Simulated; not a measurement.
## Geometry relaxation, with input and output: Ti

The run: geometry relaxation of Ti (1 atom in the cell). Method and program: DFT, PBE, PAW with the program's default frozen-core files, scalar-relativistic, no spin polarisation.

The structure was built on a prototype by a generator; it need not be a known phase. Its volume is 0.83 times that of the source entry. It belongs to a series of runs on one base structure; here: sc relaxed under pressure, PAW files.

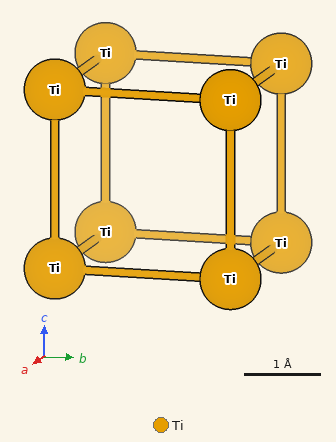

**Figure 1.** The input geometry (ball-and-stick view of the cell of the calculation, seen slightly off an axis). Near neighbours in the crystal (not all of them lie inside the picture): Ti has 6 Ti at 2.43 Å.

### The input
```yaml
crystal:
  lattice:
    - [2.4318838321, 0.0, 0.0]
    - [0.0, 2.4318838321, 0.0]
    - [0.0, 0.0, 2.4318838321]
  atoms:
    - { symbol: Ti, position: [0.0, 0.0, 0.0] }
kpoints:
  mp_grid: { grid: [16, 16, 16] }
scf:
  occupations: { method: fermi_dirac, width: 0.1 }
hamiltonian:
  xc: pbe
  pseudopotentials: { kind: paw }
output:
  forces: true
  stress: true
  eigenvalues: true
  write_density: true
  write_potential: true
  elf: true
  volumetric_format: npy
relax:
  f_tol: 0.005
  max_steps: 40
  cell: { p_target: 38.0, stress_tol: 0.03 }
```

Launched with:
```bash
dft run input.yaml --threads 1 --pin off --max-ram 3584MiB --backend cpu --events-out ev --progress --plain --runs-dir out
```

### What the program printed
```
Engine: dft, aarch64-unknown-linux-gnu
Pseudopotentials: kind: paw
Pseudopotential: Ti, paw, valence charge 12, recommended cutoff 420 eV (normal), Ti.paw
Functional definition: PBE
  parameter kappa = 0.804
  parameter beta = 0.06672455060314922
  exchange = pbe_x(kappa = kappa, mu = beta*pi^2/3)
  correlation = pbe_c(beta = beta)
Crystal: 1 atoms, lattice volume = 14.382 Å³
Basis set: ecut = 420 eV, 257 PW (Γ), exchange–correlation on 36×36×36 points (8 copies of the dense FFT grid, shifted against one another)
Bands: 10, of which v1, the nominal top of the filled ones, is band 6 counted from 1 (5 counted from 0)
Symmetry: 48 space group operations
Space group: Pm-3m (ITA 221), of the structure as read, at distance tolerance 2.4e-5 Å
k-points: 165 of 4096
Non-local potential: Ti, projectors of the file, l = 0: 3, l = 1: 2, l = 2: 3, l = 3: 1
PAW form: soft (Blöchl's): semilocal exchange-correlation on the pseudo side does not see the compensation charge
PAW one-centre angular grid: Ti, 590 points (default); XC on 64 Gauss nodes
Initial density: superposition of atomic densities (neutral atoms: chi_scale 0, normalization atom), corrected by the library's trained network
Initial wavefunctions: pseudopotential atomic-orbital guess
Functional: x = pbe(κ = 0.804, μ = 0.2195149727645171), c = pbe(β = 0.06672455060314922)
SCF iter   1: F=—  HF=-2498.564463 eV  |F-HF|=—  |Δ(HF+E_count)|=         —  Δρ=1.45e-2  dr2=3.03e-2  ethr=1.77e-3  ⟨swp⟩=4.7  Hψ=9080  notcnv=0
preconditioner: auto → none  [metal: Δε(μ)=0.031 eV  Ē_g=5.051 eV  σ=0.100 eV  W_gap=0.08  n_scr=6 (ndim 8)  ℏωp=19.6 eV  f_vac=0.000  D(μ)=1.59/eV (n_scr^D=26)  sad-step TF]
SCF iter   2: F=—  HF=-2498.557424 eV  |F-HF|=—  |Δ(HF+E_count)|=   7.04e-3  Δρ=7.21e-3  dr2=7.22e-3  ethr=2.53e-4  ⟨swp⟩=2.0  Hψ=3500  notcnv=0
SCF iter   3: F=—  HF=-2498.555329 eV  |F-HF|=—  |Δ(HF+E_count)|=   2.10e-3  Δρ=1.04e-3  dr2=1.60e-4  ethr=6.02e-5  ⟨swp⟩=2.0  Hψ=1934  notcnv=0
SCF iter   4: F=—  HF=-2498.555323 eV  |F-HF|=—  |Δ(HF+E_count)|=   5.27e-6  Δρ=2.65e-4  dr2=8.55e-6  ethr=1.33e-6  ⟨swp⟩=2.1  Hψ=2082  notcnv=0
SCF iter   5: F=—  HF=-2498.555292 eV  |F-HF|=—  |Δ(HF+E_count)|=   3.13e-5  Δρ=1.91e-5  dr2=2.60e-8  ethr=7.12e-8  ⟨swp⟩=2.6  Hψ=2479  notcnv=0
SCF iter   6: F=-2498.555292 eV  HF=-2498.555292 eV  |F-HF|=7.32e-11  |Δ(HF+E_count)|=   2.38e-8  Δρ=1.52e-6  dr2=1.52e-10  ethr=2.16e-10  ⟨swp⟩=4.1  Hψ=7855  notcnv=0
SCF 1 converged in 6 iterations: F = -2498.555292 eV  dr2 = 1.52e-10
  greatest PAW one-centre occupation: 0.999 electrons in one spin orbital (limit 2), on the Ti atom at site 0 (counted from 0), in its partial waves of l = 0
relax step   1: F+E_penalty+E_count = -2498.55529209 eV  Δ(F+E_penalty+E_count) = +0.000e0 eV  max|allowed force component| = 0.000e0 eV/Å  Δτ_max = 0.0000 Å  P = +29.151 GPa  Ω = 14.382 Å³  (6 SCF iters, dr2 threshold 1.00e-7 eV, accepted)
Crystal: 1 atoms, lattice volume = 13.746 Å³
Initial density: handed on by an earlier stage of this run
Initial wavefunctions: those handed on with the density
iter 1 solved again at ethr=1.60e-6 eV; its pass at ethr=3.10e-3 eV (dr2=1.92e-4 eV) is discarded
SCF iter   1: F=—  HF=-2498.424009 eV  |F-HF|=—  |Δ(HF+E_count)|=         —  Δρ=1.45e-3  dr2=2.07e-4  ethr=1.60e-6  ⟨swp⟩=1.9  Hψ=11448  notcnv=0
preconditioner: auto → none  [metal: Δε(μ)=0.015 eV  Ē_g=5.343 eV  σ=0.100 eV  W_gap=0.04  n_scr=6 (ndim 8)  ℏωp=20.0 eV  f_vac=0.000  D(μ)=1.47/eV (n_scr^D=18)]
SCF iter   2: F=—  HF=-2498.424170 eV  |F-HF|=—  |Δ(HF+E_count)|=   1.61e-4  Δρ=5.06e-4  dr2=8.24e-6  ethr=1.60e-6  ⟨swp⟩=2.9  Hψ=2697  notcnv=0
SCF iter   3: F=—  HF=-2498.424218 eV  |F-HF|=—  |Δ(HF+E_count)|=   4.75e-5  Δρ=3.07e-4  dr2=1.07e-5  ethr=6.87e-8  ⟨swp⟩=2.0  Hψ=2757  notcnv=0
SCF iter   4: F=-2498.424222 eV  HF=-2498.424222 eV  |F-HF|=8.39e-9  |Δ(HF+E_count)|=   3.67e-6  Δρ=1.67e-5  dr2=1.68e-8  ethr=8.33e-10  ⟨swp⟩=6.2  Hψ=11103  notcnv=0
SCF 2 converged in 4 iterations: F = -2498.424222 eV  dr2 = 1.68e-8
relax step   2: F+E_penalty+E_count = -2498.42422165 eV  Δ(F+E_penalty+E_count) = +1.311e-1 eV  max|allowed force component| = 0.000e0 eV/Å  Δτ_max = 0.0000 Å  P = +37.146 GPa  Ω = 13.746 Å³  energy of the carried Pulay correction = +1.407e-4 eV  (4 SCF iters, dr2 threshold 1.00e-7 eV, accepted)
Crystal: 1 atoms, lattice volume = 13.681 Å³
Basis set: ecut = 420 eV, 251 PW (Γ), exchange–correlation on 36×36×36 points (8 copies of the dense FFT grid, shifted against one another)
iter 1 solved again at ethr=3.16e-8 eV; its pass at ethr=3.10e-3 eV (dr2=3.80e-6 eV) is discarded
SCF iter   1: F=—  HF=-2498.409078 eV  |F-HF|=—  |Δ(HF+E_count)|=         —  Δρ=1.62e-4  dr2=2.68e-6  ethr=3.16e-8  ⟨swp⟩=2.0  Hψ=11268  notcnv=0
preconditioner: auto → none  [metal: Δε(μ)=0.017 eV  Ē_g=5.371 eV  σ=0.100 eV  W_gap=0.04  n_scr=6 (ndim 8)  ℏωp=20.1 eV  f_vac=0.000  D(μ)=1.46/eV (n_scr^D=18)]
SCF iter   2: F=—  HF=-2498.409064 eV  |F-HF|=—  |Δ(HF+E_count)|=   1.42e-5  Δρ=5.17e-5  dr2=8.34e-8  ethr=8.33e-10  ⟨swp⟩=5.1  Hψ=9097  notcnv=0
SCF iter   3: F=—  HF=-2498.409065 eV  |F-HF|=—  |Δ(HF+E_count)|=   7.43e-7  Δρ=3.34e-5  dr2=1.23e-7  ethr=6.95e-10  ⟨swp⟩=8.0  Hψ=10938  notcnv=0
SCF iter   4: F=-2498.409065 eV  HF=-2498.409065 eV  |F-HF|=4.27e-11  |Δ(HF+E_count)|=   4.98e-8  Δρ=1.57e-6  dr2=1.62e-10  ethr=6.95e-10  ⟨swp⟩=4.7  Hψ=8575  notcnv=0
SCF 3 converged in 4 iterations: F = -2498.409065 eV  dr2 = 1.62e-10
relax step   3: F+E_penalty+E_count = -2498.40906512 eV  Δ(F+E_penalty+E_count) = +1.516e-2 eV  max|allowed force component| = 0.000e0 eV/Å  Δτ_max = 0.0000 Å  P = +38.044 GPa  Ω = 13.681 Å³  energy of the carried Pulay correction = +1.554e-4 eV  (4 SCF iters, dr2 threshold 1.00e-7 eV, accepted)
Crystal: 1 atoms, lattice volume = 13.684 Å³
iter 1 solved again at ethr=7.91e-11 eV; its pass at ethr=3.10e-3 eV (dr2=9.49e-9 eV) is discarded
SCF iter   1: F=—  HF=-2498.409831 eV  |F-HF|=—  |Δ(HF+E_count)|=         —  Δρ=8.14e-6  dr2=6.84e-9  ethr=7.91e-11  ⟨swp⟩=2.0  Hψ=10906  notcnv=0
preconditioner: auto → none  [metal: Δε(μ)=0.017 eV  Ē_g=5.370 eV  σ=0.100 eV  W_gap=0.04  n_scr=6 (ndim 8)  ℏωp=20.1 eV  f_vac=0.000  D(μ)=1.46/eV (n_scr^D=18)]
SCF iter   2: F=-2498.409815 eV  HF=-2498.409815 eV  |F-HF|=1.95e-9  |Δ(HF+E_count)|=   1.60e-5  Δρ=3.09e-6  dr2=3.87e-10  ethr=4.05e-11  ⟨swp⟩=3.7  Hψ=7614  notcnv=0
SCF 4 converged in 2 iterations: F = -2498.409815 eV  dr2 = 3.87e-10
relax step   4: F+E_penalty+E_count = -2498.40981470 eV  Δ(F+E_penalty+E_count) = -7.496e-4 eV  max|allowed force component| = 0.000e0 eV/Å  Δτ_max = 0.0000 Å  P = +37.999 GPa  Ω = 13.684 Å³  energy of the carried Pulay correction = +1.547e-4 eV  (2 SCF iters, dr2 threshold 4.86e-9 eV, accepted)
Basis set: ecut = 420 eV, 251 PW (Γ), exchange–correlation on 32×32×32 points (8 copies of the dense FFT grid, shifted against one another)
Initial wavefunctions: pseudopotential atomic-orbital guess (no wavefunctions were taken with the density)
iter 1 solved again at ethr=1.71e-9 eV; its pass at ethr=3.10e-3 eV (dr2=2.06e-7 eV) is discarded
SCF iter   1: F=—  HF=-2498.409518 eV  |F-HF|=—  |Δ(HF+E_count)|=         —  Δρ=6.74e-5  dr2=7.43e-8  ethr=1.71e-9  ⟨swp⟩=3.0  Hψ=13766  notcnv=0
SCF iter   2: F=—  HF=-2498.409618 eV  |F-HF|=—  |Δ(HF+E_count)|=   9.92e-5  Δρ=3.45e-5  dr2=3.31e-8  ethr=6.19e-10  ⟨swp⟩=2.0  Hψ=2674  notcnv=0
SCF iter   3: F=—  HF=-2498.409618 eV  |F-HF|=—  |Δ(HF+E_count)|=   4.29e-8  Δρ=1.04e-5  dr2=1.27e-8  ethr=2.76e-10  ⟨swp⟩=2.0  Hψ=2040  notcnv=0
SCF iter   4: F=—  HF=-2498.409618 eV  |F-HF|=—  |Δ(HF+E_count)|=   4.25e-9  Δρ=1.94e-6  dr2=1.57e-10  ethr=1.06e-10  ⟨swp⟩=2.2  Hψ=2589  notcnv=0
SCF iter   5: F=—  HF=-2498.409618 eV  |F-HF|=—  |Δ(HF+E_count)|=  1.19e-10  Δρ=3.12e-7  dr2=4.92e-12  ethr=1.30e-12  ⟨swp⟩=2.3  Hψ=2644  notcnv=0
SCF iter   6: F=-2498.409618 eV  HF=-2498.409618 eV  |F-HF|=4.55e-13  |Δ(HF+E_count)|=  1.82e-12  Δρ=9.36e-8  dr2=3.96e-13  ethr=1.00e-12  ⟨swp⟩=4.0  Hψ=5448  notcnv=0
SCF 5 converged in 6 iterations: F = -2498.409618 eV  dr2 = 3.96e-13
relax step   5: F+E_penalty+E_count = -2498.40961754 eV  Δ(F+E_penalty+E_count) = +1.972e-4 eV  max|allowed force component| = 0.000e0 eV/Å  Δτ_max = 0.0000 Å  P = +38.022 GPa  Ω = 13.684 Å³  stress off target by 2.22e-2 GPa  SCF on the basis re-selected at this cell (its energy is not comparable with the rows above)  (6 SCF iters)
```

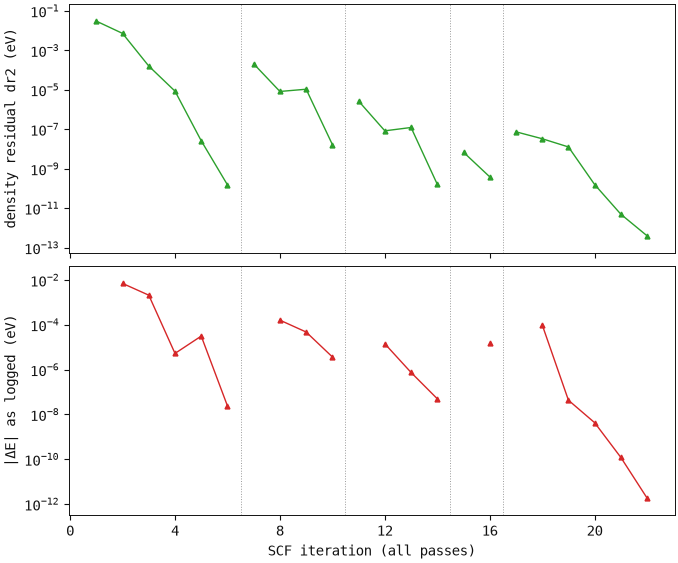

**Figure 2.** Convergence of the self-consistent field: density residual dr2 and size of the energy change against the SCF iteration. The dotted lines part the SCF passes of the relaxation: geometry steps, rejected trials and re-solves on a re-selected basis. The 5 passes take 2 to 6 iterations each, 22 in all.

```
basis re-selected at this cell: Δ(F+E_penalty+E_count) = +1.972e-4 eV, ΔP = +0.023 GPa vs the last step (what re-selecting the basis moved, of the pressure what is left beyond the Pulay correction that the steps carried, after the strain that the cell walked since its last selection, with what the two solves' SCF thresholds leave and, on support functions, any second-order correction that the steps lacked; it is no measure of the basis error at this ecutwfc). The dense FFT grid was sized anew with the basis: this SCF ran on 16×16×16 points, the steps before it on 18×18×18, so part of this shift can come from that change (see relax.cell in the input reference). This SCF's stress stands 2.22e-2 GPa from its target on what of the cell is left free (relax.cell.stress_tol is 3.00e-2 GPa) and its largest allowed force component is 0.00e0 eV/Å (relax.f_tol is 5.00e-3 eV/Å): within both
SCF converged after 6 iterations
Free energy (F): -2498.409618 eV
Harris-Foulkes:  -2498.409618 eV  (|F-HF|=4.55e-13)
Internal energy: -2498.360580 eV  (E = F + TS)
E sigma→0 (E₀):  -2498.385099 eV
Entropy (-TS):   -0.049038 eV (-49.038 meV/atom)
Fermi energy:    17.345467 eV
--- Per-component energies (eV) ---
  E_band       = -104.565155
  E_kinetic    = 282.249849
  E_local      = -726.745565  (includes V_loc(G=0)·N_el)
  E_nonlocal   = 11.827750
  E_hartree    = 314.447855
  E_xc         = -99.597691
  E_vxc        = -124.871990  (∫ρ·V_xc dr)
  E_paw        = -1050.703721  (= ΣΔE_a)
  E_vpaw       = -175.921022  (= ΣTr[D̂ρ^β])
  E_aug_tail   = 0.000120  (compensation charges beyond the density's cutoff)
  E_ewald      = -1229.839175
  E_smearing   = -0.049038  (= −TS)
  E_closure    = 0.000000  (closes the sum)
  Σ components = -2498.409618   (vs F -2498.409618, Δ=0.00e0)
--- Forces (eV/Å), atoms counted from 1 ---
  atom   1  Ti    -0.00000000    -0.00000000     0.00000000
  max |Σ_I F_I| component: 2.05e-33 eV/Å
--- Stress (GPa, compression-positive) ---
       38.022191       0.000000       0.000000
        0.000000      38.022191       0.000000
        0.000000       0.000000      38.022191
  P = ⅓ Tr σ = 38.0222 GPa (380.222 kbar)
--- Band table (eV; the first three rows and the last of 165) ---
  k-point 0: bands = ["-39.0310", "-14.1943", "-14.1943", "-14.1943", "11.2172", "15.2916", "15.2916", "22.7044", "22.7044", "22.7044"]
  k-point 1: bands = ["-39.0179", "-14.2762", "-14.1873", "-14.1873", "11.3498", "15.3268", "15.4152", "22.5703", "22.5703", "22.7141"]
  k-point 2: bands = ["-38.9805", "-14.5060", "-14.1675", "-14.1675", "11.7277", "15.4287", "15.7730", "22.2055", "22.2055", "22.7421"]
  k-point 164: bands = ["-38.0248", "-15.5333", "-15.5333", "-15.5333", "15.2498", "15.2498", "15.2498", "24.5315", "24.5315", "26.7045"]
--- Relaxed structure (4 steps of the walk, 4 accepted, 1 SCFs on fresh bases) ---
  F+E_penalty+E_count = -2498.40961754 eV   max|allowed force component| = 0.000e0 eV/Å   (the final SCF, on the basis selected at the relaxed cell)
  cell:  # Å, volume = 13.6843 Å³
    - [2.391888031119676, 1.861732279574328e-33, -5.135813185032629e-34]
    - [1.861732279574328e-33, 2.391888031119676, 0.0]
    - [-1.2839532962581572e-34, 0.0, 2.391888031119676]
  atoms:
    - { symbol: Ti, position: [0.0, 0.0, 0.0] }
```

### File rho_z.tsv
```
# z_ang	rho[e/angstrom^3]
# format = dft-planar-average/11
# lattice	2.391888031	0.000000000	-0.000000000
# lattice	0.000000000	2.391888031	0.000000000
# lattice	-0.000000000	0.000000000	2.391888031
# sites	1
# site	22	0.000000000	0.000000000	0.000000000
0.000000	1.998303e0
0.149493	1.862217e0
0.298986	1.495690e0
0.448479	1.027507e0
0.597972	6.237201e-1
0.747465	3.796641e-1
0.896958	2.747443e-1
1.046451	2.382808e-1
1.195944	2.287280e-1
1.345437	2.382808e-1
1.494930	2.747443e-1
1.644423	3.796641e-1
1.793916	6.237201e-1
1.943409	1.027507e0
2.092902	1.495690e0
2.242395	1.862217e0
```

### File v_z.tsv
```
# z_ang	v_es[eV]	v_tot[eV]
# format = dft-planar-average/11
# xc	pbe
# density_cutoff_ev	1680
# datasets	Ti=:simpson_from_first_knot:soft
# lattice	2.391888031	0.000000000	-0.000000000
# lattice	0.000000000	2.391888031	0.000000000
# lattice	-0.000000000	0.000000000	2.391888031
# sites	1
# site	22	0.000000000	0.000000000	0.000000000
0.000000	6.012689e-1	-1.411570e1
0.149493	1.050786e0	-1.345904e1
0.298986	2.436666e0	-1.145514e1
0.448479	4.793851e0	-8.165763e0
0.597972	7.948491e0	-3.914485e0
0.747465	1.138002e1	5.144271e-1
0.896958	1.430681e1	4.092913e0
1.046451	1.599307e1	5.980132e0
1.195944	1.646088e1	6.419257e0
1.345437	1.599307e1	5.980132e0
1.494930	1.430681e1	4.092913e0
1.644423	1.138002e1	5.144271e-1
1.793916	7.948491e0	-3.914485e0
1.943409	4.793851e0	-8.165763e0
2.092902	2.436666e0	-1.145514e1
2.242395	1.050786e0	-1.345904e1
```

### Trajectory as extended XYZ (Å, eV, eV/Å), 5 frames, from step=1 to step=5
```
1
Lattice="2.4319 0.0000 0.0000 0.0000 2.4319 0.0000 0.0000 0.0000 2.4319" Properties=species:S:1:pos:R:3:forces:R:3 step=1 energy=-2498.55529 pressure_GPa=29.15
Ti    0.0000    0.0000    0.0000    0.0000   0.0000   0.0000
1
Lattice="2.3955 0.0000 0.0000 0.0000 2.3955 0.0000 0.0000 0.0000 2.3955" Properties=species:S:1:pos:R:3:forces:R:3 step=2 energy=-2498.42422 pressure_GPa=37.15
Ti    0.0000    0.0000    0.0000    0.0000   0.0000   0.0000
1
Lattice="2.3917 0.0000 0.0000 0.0000 2.3917 0.0000 0.0000 0.0000 2.3917" Properties=species:S:1:pos:R:3:forces:R:3 step=3 energy=-2498.40906 pressure_GPa=38.04
Ti    0.0000    0.0000    0.0000    0.0000   0.0000   0.0000
1
Lattice="2.3919 0.0000 0.0000 0.0000 2.3919 0.0000 0.0000 0.0000 2.3919" Properties=species:S:1:pos:R:3:forces:R:3 step=4 energy=-2498.40981 pressure_GPa=38.00
Ti    0.0000    0.0000    0.0000    0.0000   0.0000   0.0000
1
Lattice="2.3919 0.0000 0.0000 0.0000 2.3919 0.0000 0.0000 0.0000 2.3919" Properties=species:S:1:pos:R:3:forces:R:3 step=5 energy=-2498.40962 pressure_GPa=38.02
Ti    0.0000    0.0000    0.0000    0.0000   0.0000   0.0000
```

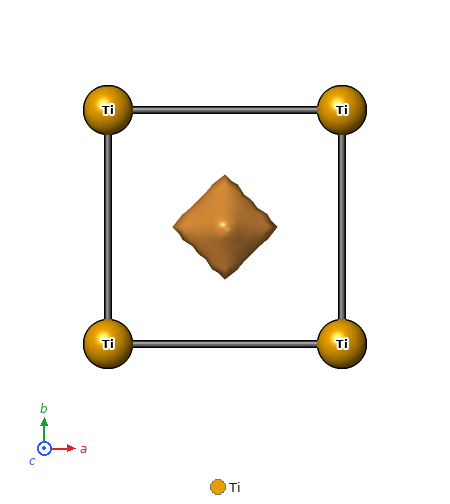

**Figure 3.** Isosurface of the electron localisation function at 0.55 (orange), seen along the c axis. Only the valence region is drawn (cores and ρ < 0.01 e/Å³ removed). Sticks mark near contacts. The outline is the cell set on symmetry axes. Along the contacts the grid gives the following. Ti–Ti (2.39 Å): the ELF is about 0.20 at the midpoint (no localised pair between them). The fields are those of the smooth PAW valence density.

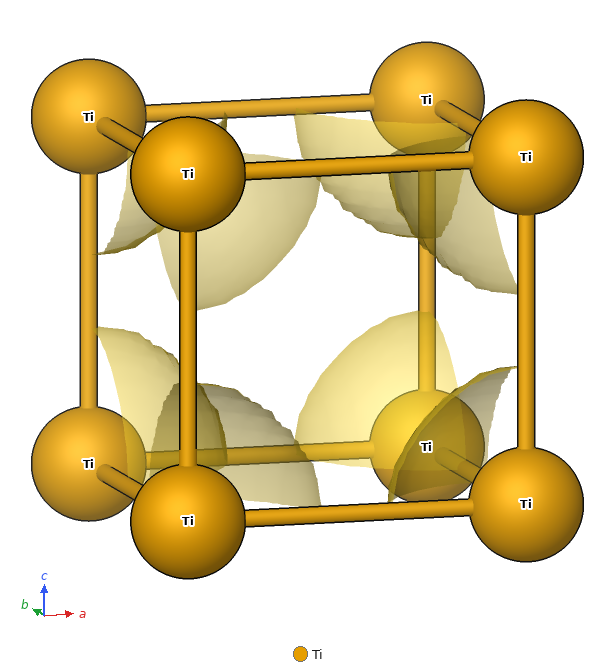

**Figure 4.** Isosurface of the valence pseudo-density at 0.6 e/Å³ (yellow), seen slightly off an axis. Sticks mark near contacts. The outline is the cell set on symmetry axes. At this value the density breaks into separate islands; it holds about 75 % of the electrons treated as valence (semicore included). It is pinched off along the Ti–Ti (2.39 Å) contacts. On the grid the lowest density along these lines, outside the cores, is 0.38 e/Å³ (Ti–Ti, 2.39 Å).

### Key numbers

```csv
quantity,value
outcome,converged
space group (tolerance 0.01 Å),Pm-3m (221)
electrons treated,12
free energy,−2498.4096 eV
Fermi energy,17.345 eV
pressure,38.02 GPa
final volume,13.68 Å³
largest force (length of the vector) at the end,under 0.001 eV/Å
final cell,"a = 2.392 Å, b = 2.392 Å, c = 2.392 Å, α = 90.00°, β = 90.00°, γ = 90.00°"
hardware,"1 thread of Arm Neoverse V1, 24 GiB of memory available, shared host"
wall time,11 s
peak memory,0.3 GiB
```

### Notes

The cell was relaxed to the target pressure of the input; what is minimised is then the enthalpy E + pV.
